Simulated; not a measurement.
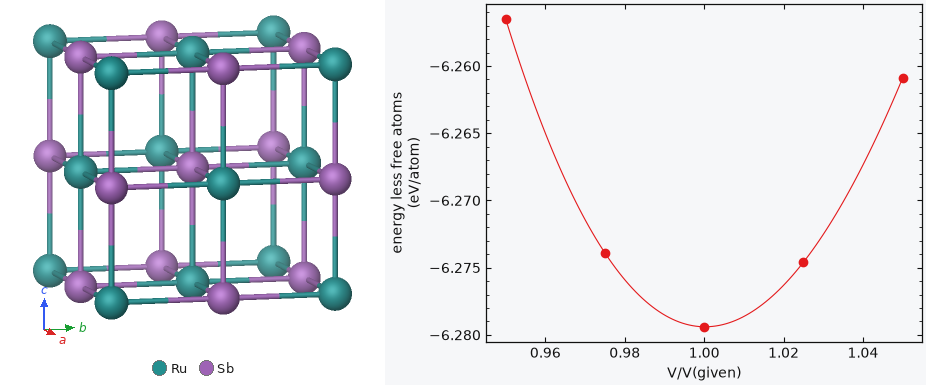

The figure shows the energy less free atoms against V/V(given) for SbRu, space group Fm-3m (No. 225) (cell built by us, not taken from a database). The conventional cell is drawn beside the plot.

Starting cell:
```xyz
2
Lattice="0.0000 2.6942 2.6942 2.6942 0.0000 2.6942 2.6942 2.6942 0.0000" Properties=species:S:1:pos:R:3 pbc="T T T"
Ru    0.0000    0.0000    0.0000
Sb    2.6942    2.6942    2.6942
```

Computed with an electronic-structure code: periodic Kohn-Sham DFT of a crystal at fixed atoms, scaled to the stated factor times the given cell; pressure positive in compression, energy less spherical unpolarised free atoms. Level: PBE.

method all-electron LAPW; relativity scalar; k mesh 12×12×12; occupations Fermi–Dirac; smearing width 0.08 eV; basis error target 0.5 (meV/atom); nucleus Gaussian.

V(given) is 19.56 Å³/atom.

From this curve and the settings, what does the calculation give for the pressure at the same points?

The pressure falls from 7.8 GPa at V/V(given) 0.950 to −5.8 GPa at 1.050, and changes sign near 1.000.

```tsv
V/V(given)	pressure (GPa)
0.950	7.8
0.975	3.6
1.000	0.0
1.025	-3.1
1.050	-5.8
```

Caveats: no spin-orbit coupling on heavy atoms.

Cost: 5 timed runs behind this (inputs of 2 atoms) needed 28 to 55 s of wall time each (median 31 s), on one thread of Arm Neoverse V1. Launch command: `dft run input.yaml --threads 1 --pin off --max-ram 2048MiB --backend cpu --events-out ev --progress --plain --runs-dir out`. The hosts were shared, so the times are rough. The program was a development build.
